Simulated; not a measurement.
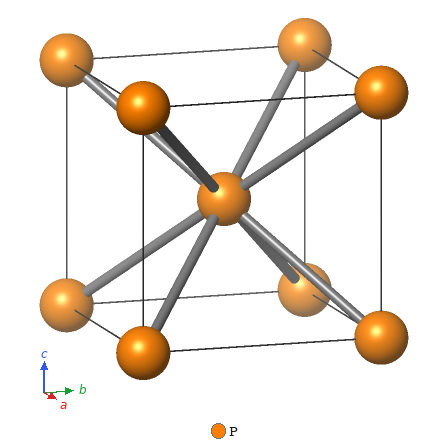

System: P, space group Im-3m (No. 229). The picture shows the conventional cell.

The given structure:
```
CELL_PARAMETERS angstrom
-1.53148 1.53148 1.53148
1.53148 -1.53148 1.53148
1.53148 1.53148 -1.53148
ATOMIC_POSITIONS crystal
P 0.00000 0.00000 0.00000
```

Input of one of the runs behind the figure:
```
crystal:
  lattice:
    - [-1.510782194, 1.510782194, 1.510782194]
    - [1.510782194, -1.510782194, 1.510782194]
    - [1.510782194, 1.510782194, -1.510782194]
  atoms:
    - { symbol: P, position: [0.0, 0.0, 0.0] }
hamiltonian:
  xc: revpbe
  pseudopotentials:
    kind: paw
    paw:
      P: "pseudopotentials/P.paw"
basis:
  ecutwfc: 420
  fft_grid_basis: typed
kpoints:
  mp_grid: { grid: [16, 16, 16], shift: [0, 0, 0] }
magnetization:
  spin_polarized: false
scf:
  occupations: { method: fermi_dirac, width: 0.1 }
  lower_state_search: "off"
output:
  stress: true
```

Computed with an electronic-structure code: plane-wave DFT, scalar-relativistic PAW made under PBE with cores redone for the functional, no dispersion; the given relaxed cell is scaled uniformly, energy at zero smearing counts from the unscaled cell, pressure at the given Fermi-Dirac smearing is positive in compression. Level: revPBE, no spin polarisation.

wave cutoff 420 eV; smearing width 0.1 eV; k mesh 16×16×16.

V(given) is 14.37 Å³/atom.

Describe the result: the energy change per atom and pressure against V/V(given). The V/V(given) takes the values 0.88, 0.92, 0.96, 1.00, 1.04, 1.08, 1.12.

A third-order Birch–Murnaghan fit gives V0 = 14.38 Å³/atom, B0 = 93.9 GPa and B′ = 3.6. The energy change per atom is 74.22 meV at V/V(given) 0.88 and 50.51 meV at 1.12; the lowest computed point is at V/V(given) 1.00 (0.00 meV), in a single well. The pressure falls from 15.40 GPa at V/V(given) 0.88 to −8.48 GPa at 1.12, and changes sign near 1.00.

| V/V(given) | energy change per atom (meV) | pressure (GPa) |
| --- | --- | --- |
| 0.88 | 74.22 | 15.40 |
| 0.92 | 31.01 | 9.16 |
| 0.96 | 7.45 | 4.17 |
| 1.00 | 0.00 | 0.05 |
| 1.04 | 6.17 | −3.37 |
| 1.08 | 23.70 | −6.19 |
| 1.12 | 50.51 | −8.48 |

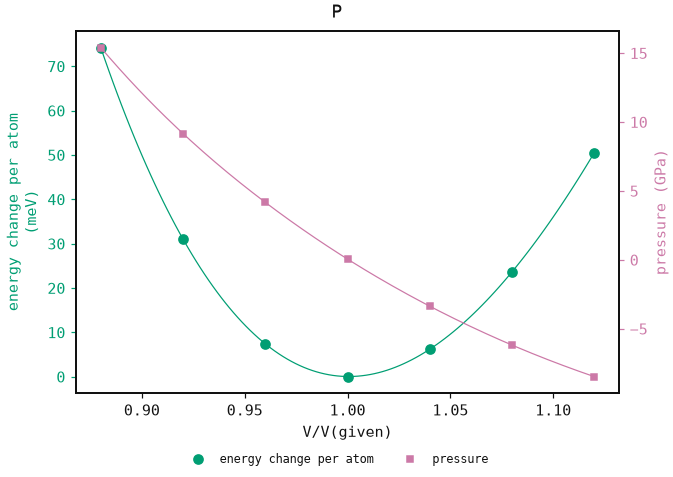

Timing: 7 timed runs behind this (revPBE equation of state) needed 0.69 to 1.2 s of wall time each (median 0.73 s), on 2 threads of Arm Neoverse V1. The hosts were shared, so the times are rough. The program was a development build.
